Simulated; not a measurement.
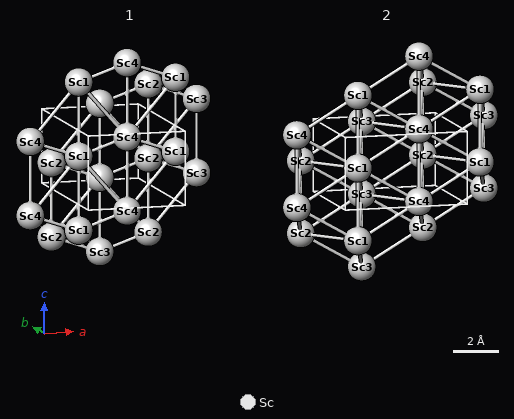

Two geometries of solid Sc (built on the N_62 type) (coarse preliminary run), drawn at one scale. One is the start of a relaxation, the other its converged end. A ball-and-stick model of the cell of the calculation, seen slightly off an axis.

Theory: DFT PBE, scalar-relativistic, plane waves, PAW. Set-up: plane-wave cutoff 420 eV; k-point mesh 4 × 2 × 6; occupations gaussian; smearing width 0.1 eV; no spin polarisation; cell and atoms relaxed; force threshold 0.04 eV/Å; at most 70 steps.

> Which one is relaxed?

Structure 2 is the relaxed one. Case: N type (Pnma, No. 62). The largest moves relative to the cell, 0.96 Å, are those of Sc1, Sc2, Sc3 and Sc4. Sc3 goes along [−1 0 −1]. Cell: a 4.547 → 5.733 Å (+26.1 %), b 7.539 → 5.183 Å (−31.2 %), c 3.391 → 3.323 Å (−2.0 %). Volume −15.1 %. Some distances before and after: Sc1–Sc3 4.630 → 3.218 Å, Sc1–Sc4 2.404 → 3.310 Å, Sc1–Sc2 3.883 → 3.232 Å, Sc1–Sc4 (another image) 3.461 → 3.316 Å. New near contacts form: Sc1–Sc2 (3.88 → 3.23 Å), Sc1–Sc3 (4.63 → 3.22 Å), Sc2–Sc4 (4.63 → 3.22 Å), Sc3–Sc4 (3.88 → 3.23 Å). Among the angles between lasting bonds that change: Sc4–Sc1–Sc4 82.1° → 119.6°, Sc4–Sc1–Sc4 150.0° → 179.8°, Sc4–Sc1–Sc4 142.1° → 120.0°. The space group, which depends on the tolerance, stays Pnma (No. 62). The energy falls by 1428 meV per atom in 10 accepted moves (12 points after the start). The largest force component goes from 1.4 to 0.012 eV/Å. Pressure: 0.18 GPa at the start and 0.09 GPa at the end. At 2 points the geometry stayed and the basis and grid were re-selected for the new cell (energy shift of 6.6 meV per atom at most each time). The run took of the order of 50 core-seconds on a shared host.

Limits of the set-up: the k-point mesh may be coarse for a cell with partly filled bands.
